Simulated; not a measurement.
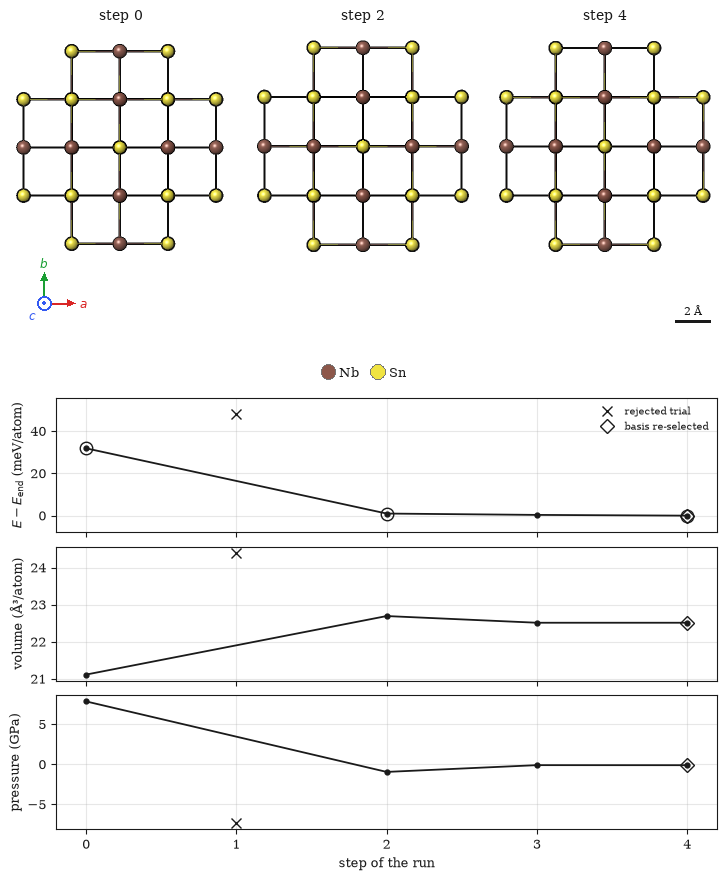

Frames of a relaxation of crystalline NbSn (built on the rock salt_225 type) (coarse preliminary run), marked on the history of the run. The picture is a ball-and-stick view of the conventional cell (4 times the calculation's cell), seen along the c axis. Lengths and directions refer to the drawn axes.

Case: rock salt type (Fm-3m, No. 225).

All numbers below come from DFT PBE, scalar-relativistic, plane waves, PAW.

The input:
```yaml
crystal:
  lattice:
    - [0.0, 2.7639160008, 2.7639160008]
    - [2.7639160008, 0.0, 2.7639160008]
    - [2.7639160008, 2.7639160008, 0.0]
  atoms:
    - { symbol: Nb, position: [0.0, 0.0, 0.0] }
    - { symbol: Sn, position: [0.5, 0.5, 0.5] }
basis:
  ecutwfc: 420
kpoints:
  mp_grid: { grid: [6, 6, 6] }
hamiltonian:
  xc: pbe
scf:
  occupations: { method: gaussian, width: 0.1 }
  lower_state_search: "off"
output:
  forces: true
  stress: true
  eigenvalues: true
relax:
  adjacent_minimum: "off"
  f_tol: 0.04
  max_steps: 70
  cell: { stress_tol: 0.4 }
```

Run as
```bash
dft run input.yaml --threads 1 --pin off --max-ram 2560MiB --backend cpu --events-out ev --progress --plain --runs-dir out
```

Question: What happens along the run?

Answer: Over 2 accepted moves (4 points after the start) the energy falls by 31.9 meV per atom. All forces vanish by symmetry, so only the cell relaxes. Pressure: 7.85 GPa at the start and −0.10 GPa at the end. The line search rejected the trial step at point 1 of the run, counted from 0. The SCF was repeated once at an unchanged geometry on a basis and grid sized afresh for the cell, which shifted the energy by 0.4 meV per atom at most. No atom moves by more than 0.005 Å relative to the cell. The drawn cell changes as follows: a = b = c 5.528 → 5.647 Å (+2.2 %); the volume changes by +6.6 %. Some distances before and after: Nb1–Sn2 2.764 → 2.824 Å. The space group stays Fm-3m (No. 225). Energy changes below include the shifts from bases selected anew. From step 0 to 2: volume +7.5 %, energy −30.9 meV per atom. From step 2 to 4: volume −0.8 %, energy −1.0 meV per atom.

```tsv
step	E − E(0), meV/atom	pressure, GPa	volume, Å³/atom	note
0	0.00	7.85	21.114	
1	16.24	-7.36	24.403	rejected
2	-30.87	-0.94	22.693	
3	-31.51	-0.10	22.512	
4	-31.86	-0.10	22.512	same geometry, new basis
```

The PBE cell relaxation behind this (2 atoms in its input) took 4.7 s of wall time on one thread of Intel Xeon Platinum 8375C (Ice Lake), with a peak memory of 0.37 GiB. The host was shared with other jobs. The program was a development build.
